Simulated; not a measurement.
BaSrTi₂O₆: band-structure calculation (part 2 of 2)

The same run, continued: BaSrTi₂O₆ (10 atoms in the cell); DFT, HSE06, plane waves, PAW, no spin polarisation; cutoff 420 eV, 4×4×2 k-mesh, fixed occupations. The structure was built on a prototype by a generator; it need not be a known phase. The geometry comes from this level: r2SCAN.

Geometry of the input (Å; fractional positions):
```
3.9513  0.0000  0.0000
0.0000  3.9513  0.0000
0.0000  0.0000  7.8993
Sr 0.0000  0.0000  0.0000
Ti 0.5000  0.5000  0.2450
O  0.0000  0.5000  0.2417
O  0.5000  0.0000  0.2417
O  0.5000  0.5000  0.0000
Ba 0.0000  0.0000  0.5000
Ti 0.5000  0.5000  0.7550
O  0.0000  0.5000  0.7583
O  0.5000  0.0000  0.7583
O  0.5000  0.5000  0.5000
```

```
hybrid outer 3: dexx = +1.391e-8 eV, tail = 3.67e-9 eV, Δε = 1.81e-4 eV (about 3.51e-5 eV left of the loop's levels), ΔF = 2.85e-4 eV/Å (tail 4.78e-4)
the search or the solves at the SCF's close seem to have found levels that the self-consistency loop had missed (the run counts 1). By its estimate they hold under 1e-12 electrons; where the run keeps them, the occupations were computed again with them
NSCF: frozen V_eff on 6 k-points
hybrid SCF converged: 3 outer / 21 inner (+4 warm-up), last move |dexx| = 1.39e-8 eV, tail = 3.67e-9 eV
Stability not checked: this state was not tested for a lower state beside it, because the functional holds exact exchange (a hybrid, or Hartree-Fock), whose exchange loop this test does not read (fock_operator; see scf.lower_state_search)
Free energy (F): -17919.612646 eV
Frozen-core exchange: fock
Harris-Foulkes:  -17919.612646 eV  (|F-HF|=1.24e-9)
Internal energy: -17919.612646 eV  (E = F + TS)
E sigma→0 (E₀):  -17919.612646 eV
Fermi energy:    9.177846 eV
--- Per-component energies (eV) ---
  E_band       = -511.100761
  E_kinetic    = 2022.652216
  E_local      = -4463.983475  (includes V_loc(G=0)·N_el)
  E_nonlocal   = 536.997697
  E_hartree    = 1644.827578
  E_xc         = -793.811433
  E_vxc        = -892.870487  (∫ρ·V_xc dr)
  E_exx        = -238.780251  (= α·E_x^exact, valence–valence)
  E_paw        = -10918.135682  (= ΣΔE_a)
  E_vpaw       = -526.006844  (= ΣTr[D̂ρ^β])
  E_aug_tail   = 0.014832  (compensation charges beyond the density's cutoff)
  E_ewald      = -5708.370051
  E_core_change = -1.024078  (= ΣΔE_core)
  E_smearing   = -0.000000  (= −TS)
  E_closure    = 0.000000  (closes the sum)
  Σ components = -17919.612646   (vs F -17919.612646, Δ=0.00e0)
--- Forces (eV/Å), atoms counted from 1 ---
  atom   1  Sr     0.00000000     0.00000000     0.00000000
  atom   2  Ti     0.00000000     0.00000000    -0.04538016
  atom   3  O      0.00000000     0.00000000     0.02896484
  atom   4  O      0.00000000     0.00000000     0.02896484
  atom   5  O      0.00000000     0.00000000     0.00000000
  atom   6  Ba     0.00000000     0.00000000     0.00000000
  atom   7  Ti     0.00000000     0.00000000     0.04538016
  atom   8  O      0.00000000     0.00000000    -0.02896484
  atom   9  O      0.00000000     0.00000000    -0.02896484
  atom  10  O      0.00000000     0.00000000     0.00000000
  max |Σ_I F_I| component: 3.47e-18 eV/Å
--- Stress (GPa, compression-positive) ---
       -2.042644       0.000000       0.000000
        0.000000      -2.042644       0.000000
        0.000000       0.000000      -2.033192
  P = ⅓ Tr σ = -2.0395 GPa (-20.395 kbar)
--- Band table (eV; the first three rows and the last of 12) ---
  k-point 0: bands = ["-51.6768", "-51.6758", "-26.3384", "-26.2686", "-26.2633", "-26.2633", "-26.2589", "-26.2589", "-25.2419", "-16.8389", "-9.7957", "-9.6373", "-8.7556", "-8.7424", "-8.7032", "-8.3479", "-5.9945", "-5.9945", "-5.7429", "-0.9549", "-0.9549", "-0.8721", "4.5621", "6.1115", "6.1115", "6.1764", "6.1764", "6.4043", "6.8068", "7.1308", "7.1308", "7.1551", "7.9429", "7.9429", "7.9469", "8.4129", "8.4129", "8.9289", "8.9436", "8.9436", "12.4366", "12.4366", "12.4388", "12.6051", "14.4634", "14.4634"]
  k-point 1: bands = ["-51.6764", "-51.6761", "-26.3144", "-26.2929", "-26.2616", "-26.2616", "-26.2606", "-26.2606", "-25.2417", "-16.8394", "-9.7196", "-9.6237", "-8.7283", "-8.7175", "-8.7127", "-8.5254", "-5.9943", "-5.9943", "-5.7155", "-0.9572", "-0.9572", "-0.8860", "5.2857", "5.7150", "6.0152", "6.0152", "6.4129", "6.4129", "7.3036", "7.3036", "7.4808", "7.5327", "7.5327", "7.5677", "7.6408", "7.6437", "8.6017", "8.6017", "8.6607", "8.6607", "12.5085", "12.5315", "13.4435", "13.4435", "13.5872", "13.5872"]
  k-point 2: bands = ["-51.6763", "-51.6753", "-26.3335", "-26.2970", "-26.2896", "-26.2665", "-26.2611", "-26.2567", "-25.2313", "-16.7721", "-9.6795", "-9.4898", "-8.7345", "-8.6497", "-8.6362", "-8.4907", "-5.9659", "-5.8150", "-5.7928", "-0.9456", "-0.9084", "-0.8295", "4.5035", "5.1045", "5.5151", "5.5875", "6.1130", "6.1697", "6.2833", "6.7295", "7.3768", "7.3839", "7.4483", "7.5221", "7.6791", "7.7730", "7.8328", "8.5724", "8.6272", "8.6319", "12.5167", "13.5062", "13.5116", "13.5878", "14.4743", "14.6338"]
  k-point 11: bands = ["-51.6745", "-51.6741", "-26.3184", "-26.3184", "-26.3173", "-26.3173", "-26.3001", "-26.2834", "-25.2087", "-16.6104", "-8.8695", "-8.6800", "-8.6259", "-8.6259", "-8.4836", "-8.4836", "-6.1061", "-5.9579", "-5.9579", "-1.5993", "-1.5993", "-1.3200", "4.2911", "4.3076", "4.7626", "4.7673", "5.0246", "5.4827", "5.5236", "5.5236", "5.6200", "5.9318", "6.6029", "6.6029", "8.5201", "8.5201", "8.6279", "8.6279", "9.1246", "9.1570", "14.8070", "14.8070", "14.8161", "14.8161", "15.1359", "15.1394"]
```

### File bands.tsv
```
# k_distance	band_0	band_1	band_2	band_3	band_4	band_5	band_6	band_7	band_8	band_9	band_10	band_11	band_12	band_13	band_14	band_15	band_16	band_17	band_18	band_19	band_20	band_21	band_22	band_23	band_24	band_25	band_26	band_27	band_28	band_29	band_30	band_31	band_32	band_33	band_34	band_35	band_36	band_37	band_38	band_39	band_40	band_41	band_42	band_43	band_44	band_45
# fermi_ev = 9.177846
# lock_threshold_ev = 1e-6
# [0, 0, 0] at k_distance = 0.000000
# [0, 0.5, 0] at k_distance = 0.795078
# [0.5, 0.5, 0] at k_distance = 1.590156
# [0, 0, 0.5] at k_distance = 2.782828
# [0, 0.5, 0.5] at k_distance = 3.577906
# [0.5, 0.5, 0.5] at k_distance = 4.372984
# levels_relative_to = fermi_ev
# free_energy_ev = -17919.612646
# largest_residual_norms_ev = 3.596e-4 3.984e-4 3.555e-4 2.513e-4 2.577e-4 2.661e-4 3.822e-4 3.073e-4 2.515e-4 9.847e-5 5.059e-4 5.642e-4 5.324e-4 5.273e-4 4.835e-4 6.304e-4 3.578e-4 2.316e-4 3.713e-4 4.547e-4 4.795e-4 4.514e-4 1.507e-3 1.877e-3 1.766e-3 1.286e-3 2.074e-3 2.582e-3 1.204e-3 1.949e-3 1.798e-3 2.204e-3 1.922e-3 2.446e-3 3.156e-3 2.071e-3 1.322e-3 1.687e-3 1.682e-3 1.235e-3 2.760e-3 2.760e-3 2.708e-3 1.820e-3 1.163e-3 1.911e-3
0.000000	-60.854612	-60.853607	-35.516262	-35.446450	-35.441150	-35.441150	-35.436725	-35.436725	-34.419744	-26.016734	-18.973499	-18.815127	-17.933484	-17.920283	-17.881084	-17.525786	-15.172312	-15.172312	-14.920725	-10.132793	-10.132793	-10.049929	-4.615787	-3.066297	-3.066297	-3.001477	-3.001477	-2.773580	-2.371002	-2.047015	-2.047015	-2.022767	-1.234980	-1.234980	-1.230906	-0.764962	-0.764962	-0.248976	-0.234227	-0.234227	3.258777	3.258777	3.260970	3.427268	5.285585	5.285585
0.795078	-60.853673	-60.852656	-35.508501	-35.506073	-35.498039	-35.442187	-35.436877	-35.432433	-34.398727	-25.881012	-18.988824	-18.272567	-17.896689	-17.854355	-17.808532	-17.568947	-15.114891	-15.008145	-14.836995	-10.179804	-10.020554	-9.872205	-4.881274	-4.681581	-4.589908	-4.436621	-3.137050	-3.063585	-2.917503	-2.881687	-2.333322	-2.252910	-2.219484	-2.025367	-1.931235	-1.306528	-1.233122	-0.763034	-0.760792	-0.071375	3.423233	5.269168	5.274481	5.294106	5.307419	5.553287
1.590156	-60.852719	-60.851663	-35.501237	-35.498216	-35.498216	-35.493203	-35.493203	-35.437897	-34.386543	-25.787951	-18.295200	-17.865147	-17.865147	-17.586978	-17.586978	-17.580740	-15.297975	-15.159595	-15.159595	-10.758939	-10.758939	-10.428967	-5.066483	-4.874804	-4.666476	-4.423644	-4.422137	-4.403691	-3.401091	-3.401091	-3.224941	-2.914955	-2.914955	-1.926639	-1.078834	-1.078834	-0.073894	-0.005090	-0.005090	0.000000	5.289376	5.289376	5.842619	6.079602	6.083048	6.083048
2.782828	-60.854271	-60.853927	-35.492246	-35.470747	-35.439411	-35.439411	-35.438423	-35.438423	-34.419520	-26.017277	-18.897448	-18.801499	-17.906148	-17.895379	-17.890542	-17.703204	-15.172117	-15.172117	-14.893384	-10.135077	-10.135077	-10.063850	-3.892196	-3.462870	-3.162613	-3.162613	-2.764966	-2.764966	-1.874281	-1.874281	-1.697044	-1.645189	-1.645189	-1.610175	-1.537042	-1.534180	-0.576128	-0.576128	-0.517099	-0.517099	3.330684	3.353683	4.265688	4.265688	4.409367	4.409367
3.577906	-60.853317	-60.852956	-35.506189	-35.500354	-35.482505	-35.465822	-35.435115	-35.434131	-34.398711	-25.881390	-18.784260	-18.547841	-17.863504	-17.782834	-17.741193	-17.685067	-15.114646	-15.006151	-14.845343	-10.194404	-10.037261	-9.875441	-4.659735	-4.645978	-4.145471	-3.756319	-3.748736	-3.575004	-3.127676	-2.920883	-2.642304	-2.513316	-1.837835	-1.569033	-1.495344	-1.474605	-1.336443	-1.224826	-0.710590	-0.487398	4.346943	4.481116	5.281190	5.287130	5.436001	5.467089
4.372984	-60.852369	-60.851996	-35.496263	-35.496263	-35.495148	-35.495148	-35.477923	-35.461271	-34.386532	-25.788226	-18.047307	-17.857890	-17.803769	-17.803769	-17.661400	-17.661400	-15.283920	-15.135731	-15.135731	-10.777156	-10.777156	-10.497874	-4.886716	-4.870245	-4.415203	-4.410517	-4.153203	-3.695125	-3.654282	-3.654282	-3.557830	-3.246053	-2.574985	-2.574985	-0.657776	-0.657776	-0.549958	-0.549958	-0.053242	-0.020857	5.629111	5.629111	5.638235	5.638235	5.958037	5.961526
```

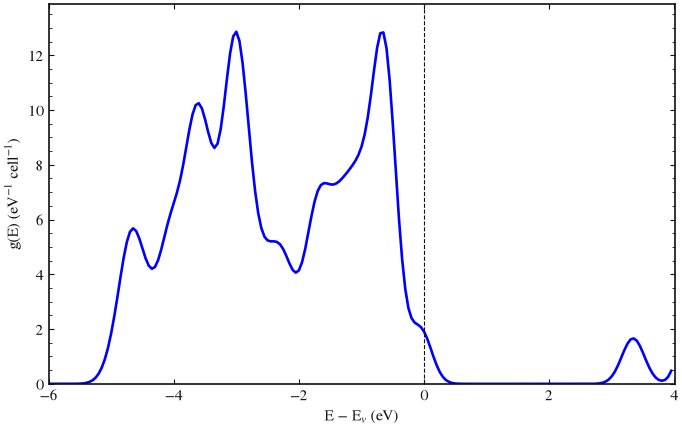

Fig. 1: Density of states (the curve is built from the levels of the k mesh with Gaussians 0.4 eV wide, which also blur the band edges), with energies from the valence-band top. There is a gap of 3.26 eV on the k-point mesh. Small ripples come from the finite k-point mesh.

### Results in brief

- outcome: converged
- space group (tolerance 0.01 Å): P4/mmm (123)
- electrons treated: 80
- free energy: −17919.6126 eV
- Fermi energy: 9.178 eV
- gap on the k-point mesh: 3.26 eV
- pressure: −2.04 GPa
- largest force (length of the vector): 0.045 eV/Å
- hardware: 1 × NVIDIA H100 80GB HBM3, 2 threads of AMD EPYC (Zen 3), 1656 GiB of memory available, shared host
- wall time: 35 s (CPU time 52 s)
- peak memory: 2.6 GiB

### Remarks

The program warns: the exchange loop's threshold is looser than advised for the stress; the SCF threshold is looser than advised for the printed stress.
